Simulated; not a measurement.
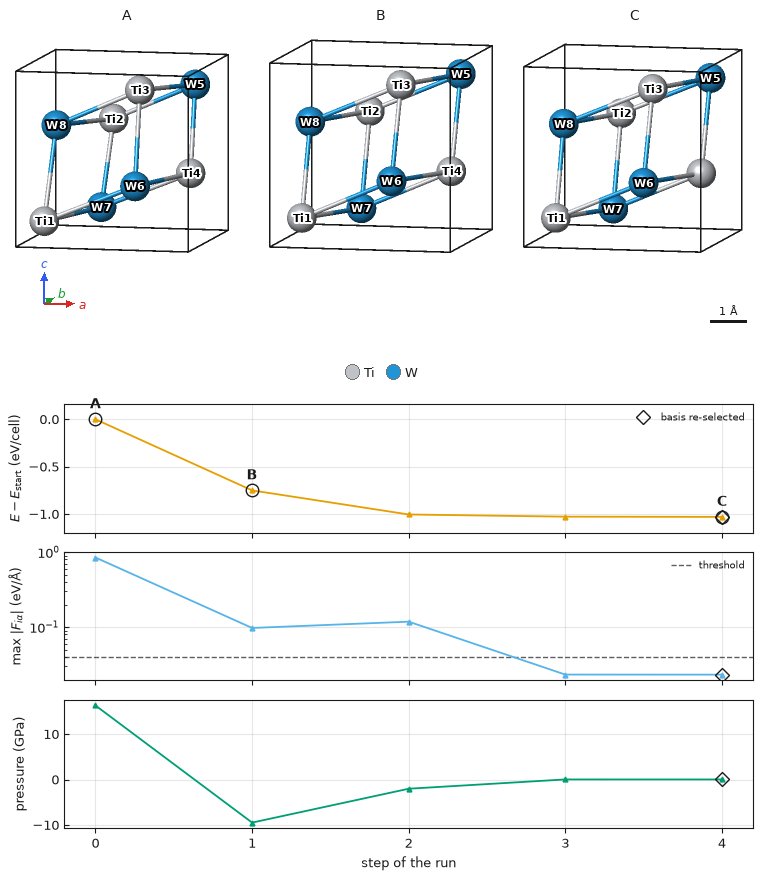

Frames of a relaxation of solid TiW (built on the FeSi (B20)_198 type) (coarse preliminary run), marked on the history of the run. A ball-and-stick model of the cell of the calculation, seen slightly off an axis.

Case: FeSi (B20) type (P2_13, No. 198).

These are results of DFT PBE, scalar-relativistic, plane waves, PAW, not measurements.

The input:
```yaml
crystal:
  lattice:
    - [4.9797885983, 0.0, 0.0]
    - [0.0, 4.9797885983, 0.0]
    - [0.0, 0.0, 4.9797885983]
  atoms:
    - { symbol: Ti, position: [0.134, 0.134, 0.134] }
    - { symbol: Ti, position: [0.366, 0.866, 0.634] }
    - { symbol: Ti, position: [0.634, 0.366, 0.866] }
    - { symbol: Ti, position: [0.866, 0.634, 0.366] }
    - { symbol: W, position: [0.8445, 0.8445, 0.8445] }
    - { symbol: W, position: [0.6555, 0.1555, 0.3445] }
    - { symbol: W, position: [0.3445, 0.6555, 0.1555] }
    - { symbol: W, position: [0.1555, 0.3445, 0.6555] }
basis:
  ecutwfc: 420
kpoints:
  mp_grid: { grid: [4, 4, 4] }
hamiltonian:
  xc: pbe
scf:
  occupations: { method: gaussian, width: 0.1 }
  lower_state_search: "off"
output:
  forces: true
  stress: true
  eigenvalues: true
relax:
  adjacent_minimum: "off"
  f_tol: 0.04
  max_steps: 70
  cell: { stress_tol: 0.4 }
```

Command:
```bash
dft run input.yaml --threads 1 --pin off --max-ram 2560MiB --backend cpu --events-out ev --progress --plain --runs-dir out
```

> What happens along the run?

The largest moves relative to the cell, 0.12 Å, are those of Ti1, Ti2, Ti3 and Ti4. Ti2 goes along [−1 −1 1]. By element the largest moves are Ti 0.12 Å, W 0.11 Å. The volume changes by +7.9 %, with a = b = c 4.980 → 5.107 Å (+2.6 %). Some distances before and after: Ti1–W6 2.605 → 2.785 Å, Ti1–Ti2 3.052 → 3.144 Å, Ti1–W5 2.497 → 2.571 Å, W5–W6 3.080 → 3.139 Å. The space group stays P2_13 (No. 198). Over 3 accepted moves (4 points after the start) the energy falls by 1.030 eV per cell of the calculation. Largest force component: 0.85 eV/Å at the start, 0.023 eV/Å at the end. Pressure: 16.31 GPa at the start and 0.03 GPa at the end. The SCF was repeated once at an unchanged geometry on a basis and grid sized afresh for the cell, which shifted the energy by 2.6 meV per cell of the calculation at most. The run took 41 s on 1 thread of Arm Neoverse V2, with other jobs on the host, peak memory 0.39 GiB. Energy changes below include the shifts from bases selected anew. From step 0 to 1: W atoms move most (0.13 Å), volume +14.6 %, energy −0.750 eV per cell of the calculation. From step 1 to 4: Ti atoms move most (0.03 Å), volume −5.9 %, energy −0.280 eV per cell of the calculation.

```
step  E − E(0), meV/atom  largest force component, eV/Å  pressure, GPa  volume, Å³/atom                      note
   0                0.00                         0.8475          16.31           15.436                          
   1              -93.74                         0.0975          -9.47           17.691                          
   2             -125.52                         0.1183          -2.01           16.857                          
   3             -128.40                         0.0233           0.04           16.653                          
   4             -128.72                         0.0233           0.03           16.653  same geometry, new basis
```
